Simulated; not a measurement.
In$_{16}$Ga$_{16}$As$_{16}$P$_{16}$: single-point calculation (part 1 of 2)

- system: In$_{16}$Ga$_{16}$As$_{16}$P$_{16}$ (P1, 64 atoms in the cell)
- method: DFT, HSE06, PAW, plane waves (unnamed code)

The structure was built on a prototype by a generator; it need not be a known phase.

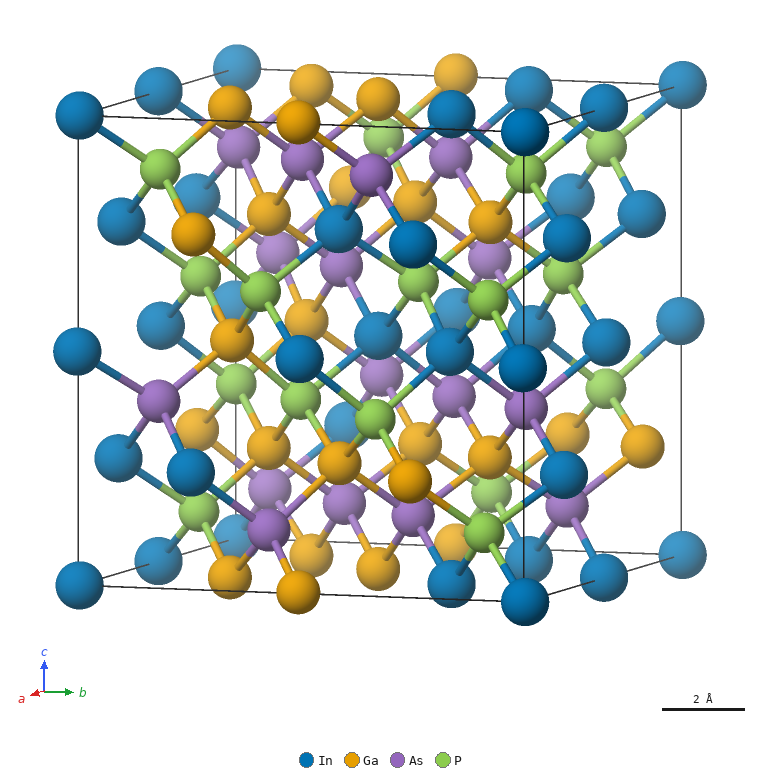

**Figure 1.** The input geometry (ball-and-stick view of the cell of the calculation, seen slightly off an axis).

**Input**
```yaml
crystal:
  lattice:
    - [11.545474, 0.000000, 0.000000]
    - [0.000000, 11.545474, 0.000000]
    - [0.000000, 0.000000, 11.545474]
  atoms:
    - { symbol: In, position: [0.998979, 0.002524, 0.999910] }
    - { symbol: In, position: [0.001596, 0.998196, 0.497683] }
    - { symbol: In, position: [0.996182, 0.495417, 0.498838] }
    - { symbol: In, position: [0.503217, 0.004370, 0.002062] }
    - { symbol: In, position: [0.496674, 0.007138, 0.502284] }
    - { symbol: In, position: [0.502825, 0.497457, 0.498855] }
    - { symbol: In, position: [0.245896, 0.744568, 0.004571] }
    - { symbol: In, position: [0.252467, 0.753253, 0.497111] }
    - { symbol: In, position: [0.748445, 0.748860, 0.004065] }
    - { symbol: In, position: [0.751624, 0.746102, 0.498481] }
    - { symbol: In, position: [0.252534, 0.000316, 0.750867] }
    - { symbol: In, position: [0.748679, 0.001272, 0.245305] }
    - { symbol: In, position: [0.748035, 0.007463, 0.749165] }
    - { symbol: In, position: [0.748145, 0.495546, 0.750418] }
    - { symbol: In, position: [0.001489, 0.252974, 0.249154] }
    - { symbol: In, position: [0.001693, 0.752027, 0.751927] }
    - { symbol: Ga, position: [0.006612, 0.496101, 0.003399] }
    - { symbol: Ga, position: [0.498358, 0.495713, 0.002143] }
    - { symbol: Ga, position: [0.249390, 0.257578, 0.997151] }
    - { symbol: Ga, position: [0.255815, 0.249185, 0.497089] }
    - { symbol: Ga, position: [0.748277, 0.251162, 0.000664] }
    - { symbol: Ga, position: [0.744517, 0.254799, 0.504705] }
    - { symbol: Ga, position: [0.252632, 0.002419, 0.256001] }
    - { symbol: Ga, position: [0.248211, 0.501329, 0.243286] }
    - { symbol: Ga, position: [0.248805, 0.490403, 0.757166] }
    - { symbol: Ga, position: [0.749034, 0.497541, 0.252411] }
    - { symbol: Ga, position: [0.996695, 0.256833, 0.755365] }
    - { symbol: Ga, position: [0.001022, 0.744921, 0.247479] }
    - { symbol: Ga, position: [0.502858, 0.251589, 0.251381] }
    - { symbol: Ga, position: [0.501021, 0.251318, 0.749075] }
    - { symbol: Ga, position: [0.497077, 0.745762, 0.248210] }
    - { symbol: Ga, position: [0.502298, 0.749028, 0.749397] }
    - { symbol: As, position: [0.139944, 0.125742, 0.123860] }
    - { symbol: As, position: [0.124756, 0.138311, 0.625250] }
    - { symbol: As, position: [0.132237, 0.616619, 0.631425] }
    - { symbol: As, position: [0.617354, 0.616260, 0.132059] }
    - { symbol: As, position: [0.373830, 0.375754, 0.125289] }
    - { symbol: As, position: [0.370955, 0.367970, 0.630448] }
    - { symbol: As, position: [0.375147, 0.876100, 0.137189] }
    - { symbol: As, position: [0.869037, 0.381384, 0.118252] }
    - { symbol: As, position: [0.376019, 0.139016, 0.875282] }
    - { symbol: As, position: [0.373874, 0.622065, 0.361662] }
    - { symbol: As, position: [0.380771, 0.617019, 0.871105] }
    - { symbol: As, position: [0.865477, 0.132766, 0.383086] }
    - { symbol: As, position: [0.883274, 0.616436, 0.882976] }
    - { symbol: As, position: [0.140558, 0.376878, 0.374717] }
    - { symbol: As, position: [0.617830, 0.367834, 0.881631] }
    - { symbol: As, position: [0.616136, 0.869582, 0.369049] }
    - { symbol: P, position: [0.117545, 0.615498, 0.131244] }
    - { symbol: P, position: [0.627147, 0.138806, 0.124803] }
    - { symbol: P, position: [0.622294, 0.140990, 0.625026] }
    - { symbol: P, position: [0.620955, 0.629365, 0.630773] }
    - { symbol: P, position: [0.382920, 0.870145, 0.631716] }
    - { symbol: P, position: [0.872007, 0.363698, 0.625396] }
    - { symbol: P, position: [0.882502, 0.869302, 0.130913] }
    - { symbol: P, position: [0.874421, 0.875686, 0.625411] }
    - { symbol: P, position: [0.371306, 0.132056, 0.370292] }
    - { symbol: P, position: [0.873453, 0.138984, 0.878001] }
    - { symbol: P, position: [0.875326, 0.622374, 0.363033] }
    - { symbol: P, position: [0.122970, 0.375221, 0.878978] }
    - { symbol: P, position: [0.124304, 0.874557, 0.361617] }
    - { symbol: P, position: [0.126079, 0.876523, 0.877063] }
    - { symbol: P, position: [0.632697, 0.369502, 0.371960] }
    - { symbol: P, position: [0.620320, 0.870827, 0.869702] }
kpoints:
  mp_grid: { grid: [1, 1, 1] }
hamiltonian:
  xc: hse06
scf:
  occupations: { method: fermi_dirac, width: 0.01 }
output:
  forces: true
  eigenvalues: true
  populations: true
  eigenstates: { kpoints: [[0, 0, 0]], e_range: [-6.0, 6.0], localisation: true }
```

Hardware: 1 × NVIDIA GB300, 8 threads of Arm Neoverse-V2, shared host.

**What the program printed**
```
Pseudopotentials: kind: paw
Functional definition: HSE06
  parameter a = 0.25
  parameter omega = 0.11/bohr
  exchange = pbe_x - a*pbe_x_sr(omega) + a*exact_x_sr(omega)
  correlation = pbe_c
Crystal: 64 atoms, lattice volume = 1538.988 Å³
Basis set: ecut = 420 eV, 30095 PW (Γ), exchange–correlation on 160×160×160 points (8 copies of the dense FFT grid, shifted against one another)
Bands: 442, of which v1, the nominal top of the filled ones, is band 368 counted from 1 (367 counted from 0)
Symmetry: 1 space group operations
Space group: P1 (ITA 1), of the structure as read, at distance tolerance 1.2e-4 Å
k-points: 1
Non-local potential: In, projectors of the file, l = 0: 2, l = 1: 2, l = 2: 2, l = 3: 2
Non-local potential: Ga, projectors of the file, l = 0: 2, l = 1: 2, l = 2: 3, l = 3: 1
Non-local potential: As, projectors of the file, l = 0: 2, l = 1: 2, l = 2: 3, l = 3: 1
Non-local potential: P, projectors of the file, l = 0: 2, l = 1: 2, l = 2: 2
PAW form: soft (Blöchl's): semilocal exchange-correlation on the pseudo side does not see the compensation charge
PAW frozen core: In, regenerated for the run's functional, and the local potential with it (the file was generated under x = pbe(κ = 0.804, μ = 0.2195149727645171), c = pbe(β = 0.06672455060314922))
PAW frozen core: Ga, regenerated for the run's functional, and the local potential with it (the file was generated under x = pbe(κ = 0.804, μ = 0.2195149727645171), c = pbe(β = 0.06672455060314922))
PAW frozen core: As, regenerated for the run's functional, and the local potential with it (the file was generated under x = pbe(κ = 0.804, μ = 0.2195149727645171), c = pbe(β = 0.06672455060314922))
PAW frozen core: P, regenerated for the run's functional, and the local potential with it (the file was generated under x = pbe(κ = 0.804, μ = 0.2195149727645171), c = pbe(β = 0.06672455060314922))
PAW one-centre angular grid: In, 590 points (default); XC on 64 Gauss nodes
PAW one-centre angular grid: Ga, 590 points (default); XC on 64 Gauss nodes
PAW one-centre angular grid: As, 590 points (default); XC on 64 Gauss nodes
PAW one-centre angular grid: P, 110 points (default); XC on 64 Gauss nodes
Initial density: superposition of atomic densities (neutral atoms: chi_scale 0, normalization atom), corrected by the library's trained network
Initial wavefunctions: pseudopotential atomic-orbital guess
Functional: x = pbe(κ = 0.804, μ = 0.2195149727645171), c = pbe(β = 0.06672455060314922), warm-up for x = pbe(κ = 0.804, μ = 0.2195149727645171) + 0.25 (exact − pbe) at short range (hse, ω = 0.20786987370883472 Å⁻¹), c = pbe(β = 0.06672455060314922); HSE06 as pw.x's `hse` composes it (authors' and Libxc's form: `xc: wpbeh`)
SCF iter   1: F=—  HF=-239895.763527 eV  |F-HF|=—  |Δ(HF+E_count)|=         —  Δρ=1.78e-3  dr2=4.82e-2  ethr=1.77e-3  ⟨swp⟩=20.0  Hψ=2033  notcnv=1
preconditioner: auto → none  [insulator: Δε(μ)=0.384 eV  Ē_g=13.843 eV  σ=0.010 eV  W_gap=1.00  n_scr=364 (ndim 8)  ℏωp=22.7 eV  f_vac=0.049  D(μ)=0.00/eV (n_scr^D=0)]
SCF iter   2: F=—  HF=-239895.770095 eV  |F-HF|=—  |Δ(HF+E_count)|=   6.57e-3  Δρ=7.51e-4  dr2=1.58e-2  ethr=6.54e-6  ⟨swp⟩=16.0  Hψ=1803  notcnv=0  defer=15
SCF iter   3: F=—  HF=-239895.768708 eV  |F-HF|=—  |Δ(HF+E_count)|=   1.39e-3  Δρ=4.27e-4  dr2=4.72e-3  ethr=2.15e-6  ⟨swp⟩=8.0  Hψ=1319  notcnv=0  defer=15
SCF iter   4: F=—  HF=-239895.768750 eV  |F-HF|=—  |Δ(HF+E_count)|=   4.13e-5  Δρ=2.43e-4  dr2=1.74e-3  ethr=6.41e-7  ⟨swp⟩=11.0  Hψ=1277  notcnv=0  defer=16
SCF iter   5: F=—  HF=-239895.768669 eV  |F-HF|=—  |Δ(HF+E_count)|=   8.06e-5  Δρ=1.11e-4  dr2=2.96e-4  ethr=2.36e-7  ⟨swp⟩=11.0  Hψ=1053  notcnv=0  defer=13
iter 6 solved again at ethr=3.12e-9 eV; its pass at ethr=4.02e-8 eV (dr2=2.29e-5 eV) is discarded
SCF iter   6: F=—  HF=-239895.768709 eV  |F-HF|=—  |Δ(HF+E_count)|=   3.94e-5  Δρ=4.36e-5  dr2=2.80e-5  ethr=3.12e-9  ⟨swp⟩=6.0  Hψ=2251  notcnv=0  defer=9
eigensolver tolerance schedule calibrated: the retry pair's looser diagonalisation under-reported the residual by θ = 0.18 (0.16/decade); ethr = c·dr2/N_el runs at the constant in force after the calibration composes with the one it found (an armed cap, an earlier calibration), c = 3.7e-2
SCF iter   7: F=-239895.768720 eV  HF=-239895.768721 eV  |F-HF|=9.94e-7  |Δ(HF+E_count)|=   1.29e-5  Δρ=1.42e-5  dr2=5.48e-6  ethr=1.42e-9  ⟨swp⟩=6.0  Hψ=1031  notcnv=0  defer=8
SCF 1 stopped early in 7 iterations: F = -239895.768720 eV  dr2 = 5.48e-6
  greatest PAW one-centre occupation: 0.999 electrons in one spin orbital (limit 2), on the As atom at site 36 (counted from 0), in its partial waves of l = 2
Initial density: handed on by an earlier stage of this run
Initial wavefunctions: those handed on with the density
Functional: x = pbe(κ = 0.804, μ = 0.2195149727645171) + 0.25 (exact − pbe) at short range (hse, ω = 0.20786987370883472 Å⁻¹), c = pbe(β = 0.06672455060314922); HSE06 as pw.x's `hse` composes it (authors' and Libxc's form: `xc: wpbeh`)
Exchange kernel: α = 0.2500, screened, ω = 0.2079 Å⁻¹, Wigner–Seitz truncation, v(0) = 966.3517 eV·Å³, q-mesh 1×1×1, nearest image of the exchange supercell L = 11.55 Å, pair-density grid 54×54×54, without the augmentation charges, whose exchange is taken in its separable form (sized by the pseudopotential files, 80×80×80 at the most), smooth part of the exact exchange by density-matrix convolutio
Frozen-core exchange: fock
SCF iter   1: F=—  HF=-239997.016654 eV  |F-HF|=—  |Δ(HF+E_count)|=         —  Δρ=9.56e-3  dr2=6.09e-1  ethr=7.45e-9  ⟨swp⟩=20.0  Hψ=3388  notcnv=4
preconditioner: auto → none  [insulator: Δε(μ)=1.158 eV  Ē_g=16.173 eV  σ=0.010 eV  W_gap=1.00  n_scr=364 (ndim 8)  ℏωp=22.7 eV  f_vac=0.051  D(μ)=0.00/eV (n_scr^D=0)]
SCF iter   2: F=—  HF=-239996.670302 eV  |F-HF|=—  |Δ(HF+E_count)|=   3.46e-1  Δρ=2.40e-3  dr2=1.18e-1  ethr=7.45e-9  ⟨swp⟩=6.0  Hψ=2343  notcnv=0
SCF iter   3: F=—  HF=-239996.661280 eV  |F-HF|=—  |Δ(HF+E_count)|=   9.02e-3  Δρ=1.50e-3  dr2=6.51e-2  ethr=7.45e-9  ⟨swp⟩=6.0  Hψ=2219  notcnv=0
SCF iter   4: F=—  HF=-239996.911114 eV  |F-HF|=—  |Δ(HF+E_count)|=   2.50e-1  Δρ=1.68e-3  dr2=6.11e-2  ethr=7.45e-9  ⟨swp⟩=8.0  Hψ=2378  notcnv=0
SCF iter   5: F=—  HF=-239996.901024 eV  |F-HF|=—  |Δ(HF+E_count)|=   1.01e-2  Δρ=2.95e-4  dr2=1.47e-2  ethr=7.45e-9  ⟨swp⟩=6.0  Hψ=2202  notcnv=0
SCF iter   6: F=—  HF=-239996.898260 eV  |F-HF|=—  |Δ(HF+E_count)|=   2.76e-3  Δρ=6.82e-5  dr2=8.48e-4  ethr=7.45e-9  ⟨swp⟩=5.0  Hψ=1862  notcnv=0
SCF iter   7: F=—  HF=-239996.903440 eV  |F-HF|=—  |Δ(HF+E_count)|=   5.18e-3  Δρ=1.69e-4  dr2=1.05e-3  ethr=6.44e-9  ⟨swp⟩=6.0  Hψ=1913  notcnv=0
SCF iter   8: F=-239996.903187 eV  HF=-239996.903195 eV  |F-HF|=8.06e-6  |Δ(HF+E_count)|=   2.45e-4  Δρ=2.22e-5  dr2=3.40e-5  ethr=6.44e-9  ⟨swp⟩=5.0  Hψ=1250  notcnv=0
SCF 2 stopped early in 8 iterations: F = -239996.903187 eV  dr2 = 3.40e-5
  Residual-converged pass: ⟨swp⟩=4.0  Hψ=1234  notcnv=0  max |occ|·‖R‖ = 5.8e-6 eV (tolerance 6.7e-6 eV)  dr2=3.41e-5  dr2_onsite=3.67e-6  max |Δocc| = 0.0e0
hybrid outer 1: dexx = +2.760e-1 eV, tail = 8.73e-4 eV
SCF iter   1: F=—  HF=-239996.900854 eV  |F-HF|=—  |Δ(HF+E_count)|=         —  Δρ=5.06e-5  dr2=5.85e-5  ethr=5.93e-7  ⟨swp⟩=12.0  Hψ=1131  notcnv=0
preconditioner: auto → none  [insulator: Δε(μ)=1.209 eV  Ē_g=16.069 eV  σ=0.010 eV  W_gap=1.00  n_scr=364 (ndim 8)  ℏωp=22.7 eV  f_vac=0.051  D(μ)=0.00/eV (n_scr^D=0)]
SCF iter   2: F=—  HF=-239996.900866 eV  |F-HF|=—  |Δ(HF+E_count)|=   1.21e-5  Δρ=2.53e-5  dr2=3.67e-5  ethr=2.41e-9  ⟨swp⟩=4.0  Hψ=1639  notcnv=0
SCF iter   3: F=—  HF=-239996.900861 eV  |F-HF|=—  |Δ(HF+E_count)|=   5.19e-6  Δρ=1.31e-5  dr2=6.46e-6  ethr=1.30e-9  ⟨swp⟩=4.0  Hψ=923  notcnv=0
SCF iter   4: F=—  HF=-239996.900881 eV  |F-HF|=—  |Δ(HF+E_count)|=   1.99e-5  Δρ=1.42e-5  dr2=3.82e-6  ethr=1.84e-10  ⟨swp⟩=7.0  Hψ=1780  notcnv=0  defer=11
SCF iter   5: F=—  HF=-239996.900880 eV  |F-HF|=—  |Δ(HF+E_count)|=   1.00e-6  Δρ=4.46e-6  dr2=3.46e-7  ethr=1.84e-10  ⟨swp⟩=5.0  Hψ=959  notcnv=0
SCF iter   6: F=—  HF=-239996.900880 eV  |F-HF|=—  |Δ(HF+E_count)|=   4.05e-7  Δρ=2.48e-6  dr2=1.54e-7  ethr=1.32e-11  ⟨swp⟩=7.0  Hψ=1492  notcnv=0  defer=16
SCF iter   7: F=-239996.900880 eV  HF=-239996.900880 eV  |F-HF|=3.09e-8  |Δ(HF+E_count)|=   5.44e-8  Δρ=7.43e-7  dr2=2.38e-8  ethr=7.06e-12  ⟨swp⟩=6.0  Hψ=1142  notcnv=0  defer=4
SCF 3 converged in 7 iterations: F = -239996.900880 eV  dr2 = 2.38e-8
  Residual-converged pass: ⟨swp⟩=3.0  Hψ=853  notcnv=0  max |occ|·‖R‖ = 2.3e-6 eV (tolerance 2.5e-6 eV)  dr2=2.44e-8  dr2_onsite=1.65e-8  max |Δocc| = 0.0e0
```

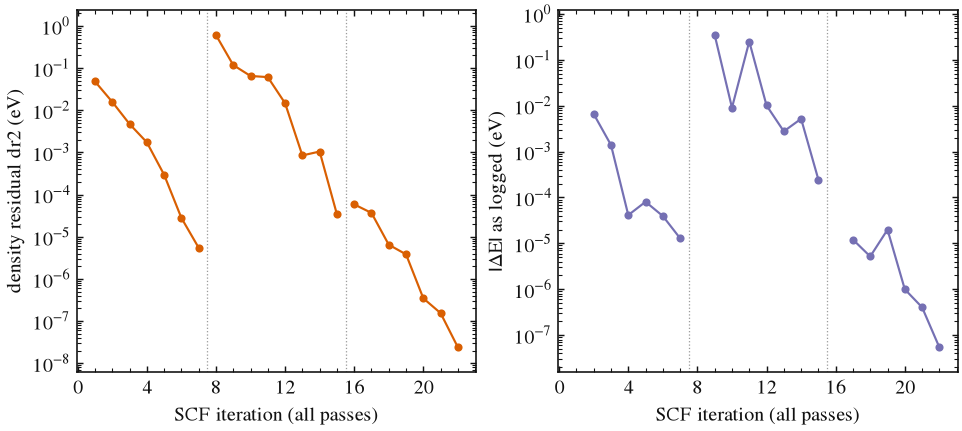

**Figure 2.** Convergence of the self-consistent field: density residual dr2 and size of the energy change against the SCF iteration. The run starts with a semilocal functional; after that each stretch between dotted lines is one SCF of the hybrid functional between two exact rebuilds of the exchange operator by the outer loop. Early passes are stopped at a loose threshold. The passes take 7, 8 and 7 iterations.

The HSE06 single point behind this (64 atoms in its input) needed 46 s of wall time on one NVIDIA GB300 GPU, with 8 threads of Arm Neoverse V2. The machine was shared, and the unnamed code was a development build.
